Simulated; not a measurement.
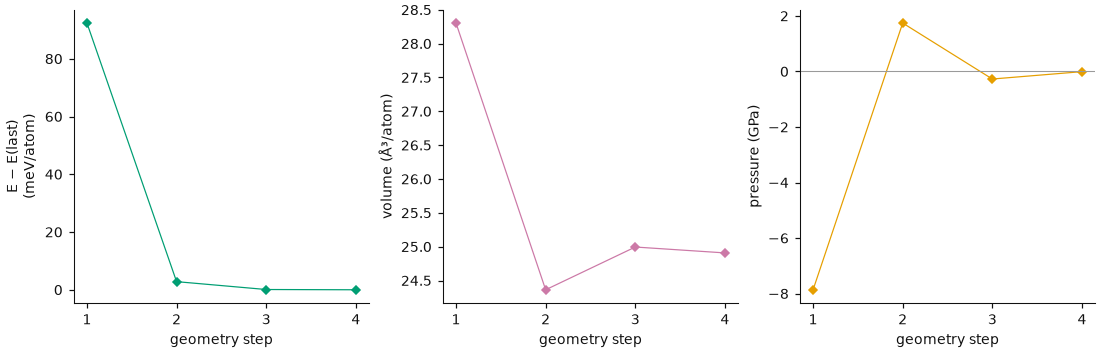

History of a geometry optimisation. The run: Hf (Pm-3m, 1 atom in the cell), by DFT, PBE, PAW with the program's default frozen-core files, scalar-relativistic; cutoff 420 eV, 12×12×12 k-mesh, Fermi–Dirac smearing of 0.03 eV. Atoms and cell relax. A closing SCF on a freshly chosen basis isn't drawn.

The optimisation met its thresholds at geometry 4, counting the start as the first. The energy fell by about 92 meV/atom from the first step to the last. All forces vanish by symmetry, so only the cell moves. The volume shrinks from 28.3 to 24.9 Å³ per atom (−12 %), overshooting to 24.4 at step 2, as the pressure goes from −7.9 GPa to about 0 GPa.

The run behind this needed 10 s of wall time on one thread (processor not recorded). The program was a development build.
